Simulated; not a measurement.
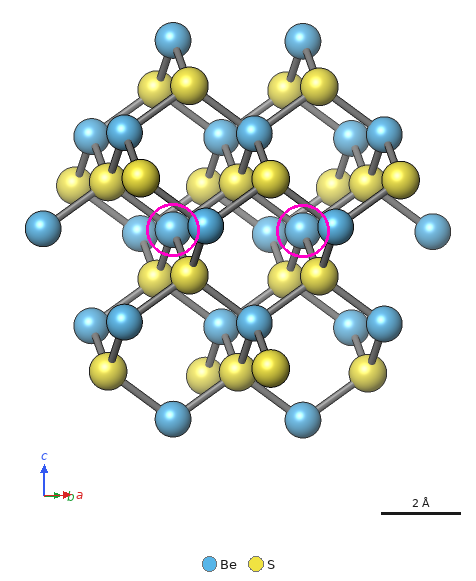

Perfect BeS. The picture is a ball-and-stick view of the atoms within 5.5 Å of one point, seen from a free direction.

Theory: DFT, PBEsol, PAW, plane waves. Settings: plane-wave cutoff 420 eV; k-point mesh 1 × 1 × 1; mesh shifted by (0.25, 0.25, 0.25); no spin polarisation. Fermi-Dirac smearing of 0.01 eV. The axes drawn are those of the host's conventional cell.

Two beryllium atoms are replaced by magnesium, the two sites 3.4 Å apart at the ringed places, in charge state 0. The supercell has 64 sites, and the atoms are relaxed at the host's cell.

### Predict the relaxed surroundings of the defect.

One site: in the host the Be atom has 4 S at 2.09 Å; the Mg atom ends with 4 S at 2.32 Å. The other site: in the host the Be atom has 4 S at 2.09 Å; the Mg atom ends with 4 S at 2.32 to 2.33 Å. Of the host's atoms, a sulfur atom moves furthest from its site, by 0.28 Å. The Mg atom itself moves about 0.06 Å from where it was put, the exact value depending on how a shift of the host is counted.

The relaxed defect, seen from the same direction:

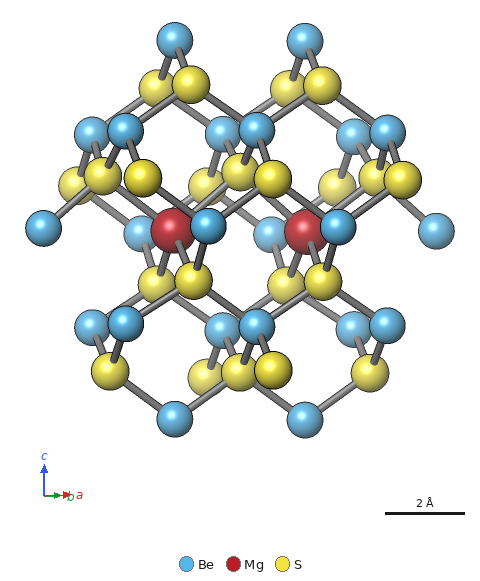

The PBEsol relaxation behind this (64 atoms in its input) needed 38 s of wall time on 8 threads of Arm Neoverse V1. The command was `dft run in.yaml --threads 8 --pin off --max-ram 13300MiB --runs-dir r --events-out ev --progress --plain`. The machine was shared, so the time is rough. The program was a development build.
